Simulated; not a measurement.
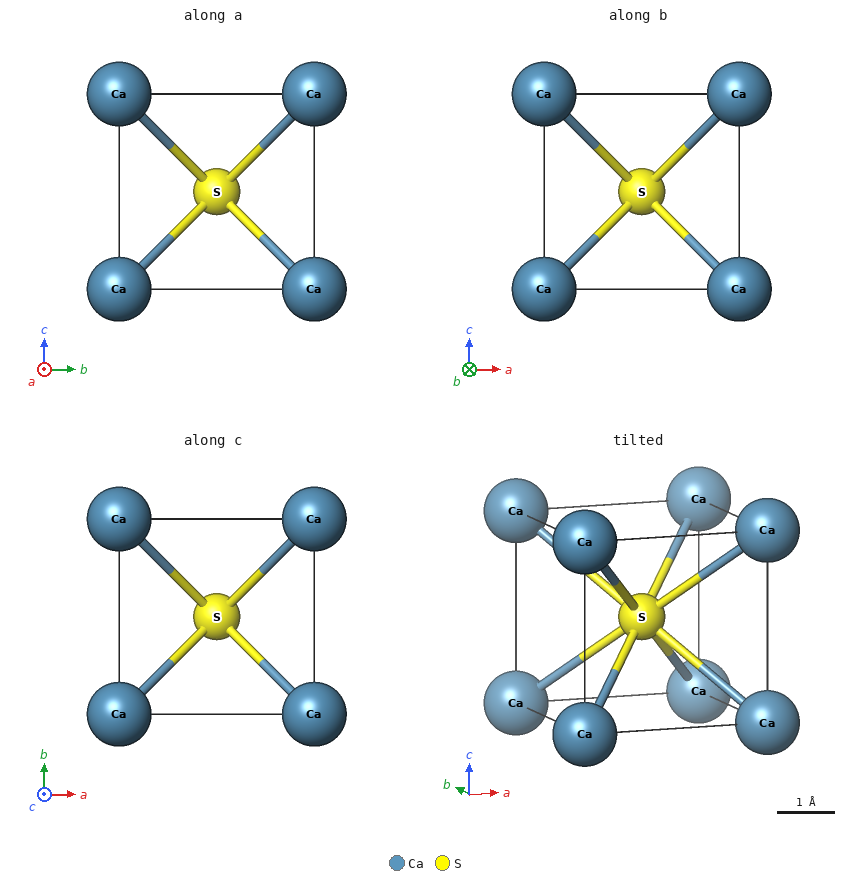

This ball-and-stick model is shown along the a axis, along the b axis, along the c axis and slightly off an axis. Lines trace the edges of the conventional unit cell.

Lattice parameters: a = 3.459 Å, b = 3.459 Å, c = 3.459 Å, α = 90.00°, β = 90.00°, γ = 90.00°. Put a along x and b in the xy plane.

Question: Give the structure in the form of a POSCAR file.

Answer:
```
Ca S
1.0
     3.459    0.000    0.000
     0.000    3.459    0.000
     0.000    0.000    3.459
Ca S
1 1
Direct
  0.0000 0.0000 0.0000
  0.5000 0.5000 0.5000
```

The starting point was a structure type filled with these elements by a generator (whether the compound takes this form wasn't checked). The cell was then strained or its atoms displaced on purpose. It went into a calculation with the program.

Time and hardware: the r2SCAN single point behind this (2 atoms in its input) took 2.3 s (wall time) on 4 threads (processor not recorded). The program was a development build.
